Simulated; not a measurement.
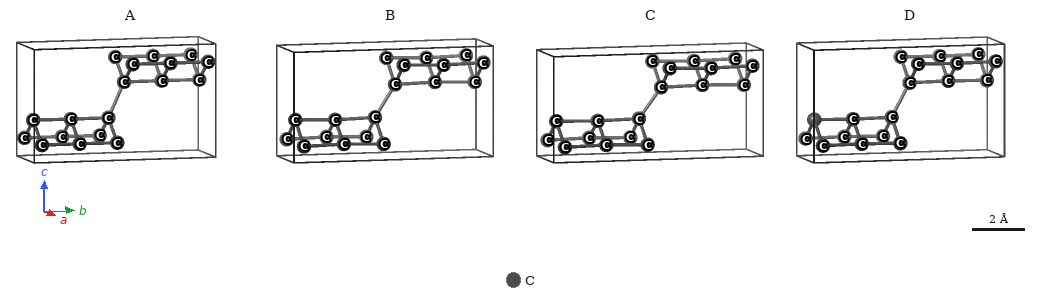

4 geometries from one relaxation of crystalline C (a generated structure, set up in Imma) (coarse preliminary run), in shuffled order. A ball-and-stick model of the conventional cell (2 times the calculation's cell), seen slightly off an axis. Lengths and directions refer to the drawn axes.

Method: DFT PBE, scalar-relativistic, plane waves, PAW. Settings: plane-wave cutoff 420 eV; k-point mesh 8 × 8 × 8; occupations gaussian; smearing width 0.1 eV; no spin polarisation; cell and atoms relaxed; force threshold 0.04 eV/Å; at most 70 steps.

Order the frames from highest to lowest energy.

Answer. A, D, B, C. They are steps 0, 1, 2, 8, at +288 meV per atom, +127 meV per atom, +39.6 meV per atom relative to the last. The energy falls by 288 meV per atom in 6 accepted moves (8 points after the start). The largest force component goes from 2.8 to 0.0091 eV/Å. Pressure: 29.32 GPa at the start and 0.08 GPa at the end. The SCF was repeated twice at an unchanged geometry on a basis and grid sized afresh for the cell, which shifted the energy by 11.3 meV per atom at most. The largest moves relative to the cell, 0.097 Å, are those of C atoms. The drawn cell changes as follows: a 2.545 → 2.511 Å (−1.3 %), b 7.335 → 8.458 Å (+15.3 %), c 4.438 → 4.156 Å (−6.4 %); the volume changes by +6.6 %. Among the contacts that change: C–C 1.520 → 1.670 Å, C–C 1.517 → 1.492 Å, C–C 1.523 → 1.534 Å. Bond angles that change, for instance: C–C–C 114.6° → 128.0°, C–C–C 113.3° → 109.9°, C–C–C 120.0° → 117.4°. The space group stays Imma (No. 74). The run took 49 s on 1 thread of Arm Neoverse V1, on a shared host, peak memory 0.36 GiB.
